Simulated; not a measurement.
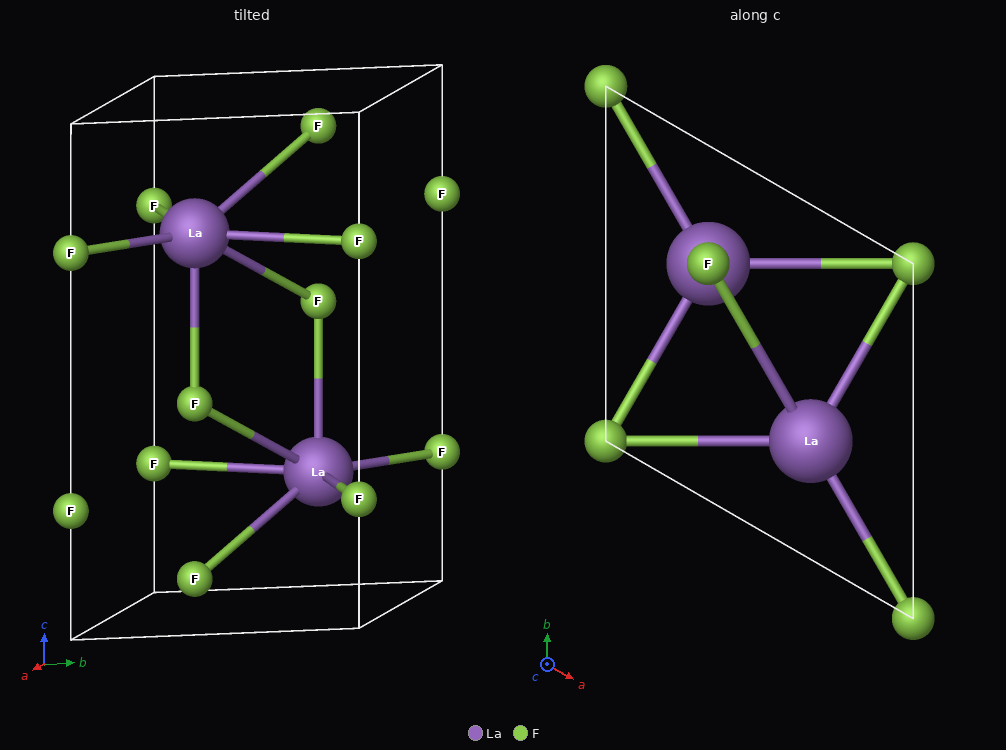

An orthographic ball-and-stick view of the structure, slightly off an axis and along the c axis. The conventional unit cell is drawn as a box. Cell: a = 4.16 Å, b = 4.16 Å, c = 7.34 Å, α = 90.00°, β = 90.00°, γ = 120.00°.

Origin of the cell: a structure type known for this compound. Earlier steps of the study may have refined or changed the cell and positions. It went into a calculation with the program.

What is this?

The material is LaF3. Space group P6_3/mmc (No. 194), lattice primitive hexagonal. Atoms per cell: 8 (2 La, 6 F). La bonds to eleven F at about 2.4 to 2.7 Å. F takes two kinds of site: 2b with three La in a trigonal planar arrangement at about 2.4 Å; 4f with four La in a distorted tetrahedral arrangement at about 2.4 to 2.7 Å. The bonds build a three-dimensional framework.

Calculation details: unnamed code, DFT r2SCAN, scalar-relativistic, plane waves, PAW; a kinetic-energy cutoff of 500 eV, a 6×6×4 grid in reciprocal space, Gaussian smearing of 0.05 eV, no spin polarisation.

What is the electronic character?

An insulator at this level, with a gap of 6.76 eV, indirect.

What are the atomic charges by Bader's partition?

La +2.41 e; F -0.80 e.

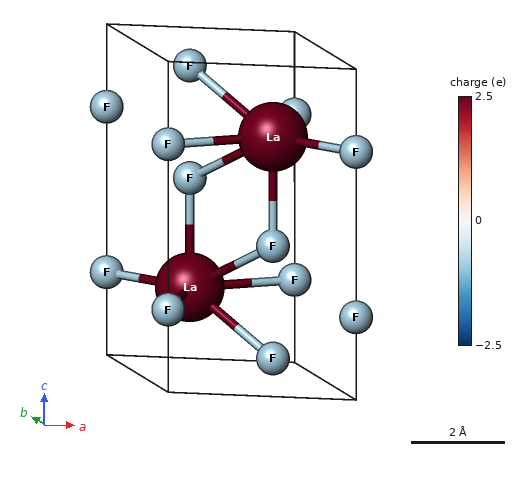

The atoms coloured by those charges. The run's cell of 8 atoms is drawn.

Does this geometry sit at a stationary point of the energy?

Yes. All forces vanish to within 0.01 eV/Å. The pressure is 0.0 GPa, close to zero.

The r2SCAN single point behind this (8 atoms in its input) needed 19 s of wall time on 4 threads of Intel Xeon 6975P-C (Granite Rapids), with a peak memory of 0.99 GiB. Launch command: `dft run input.yaml --threads 4 --pin off --max-ram 8192MiB --backend cpu --events-out ev --progress --plain --runs-dir out`. The host was shared with other jobs. The program was a development build.
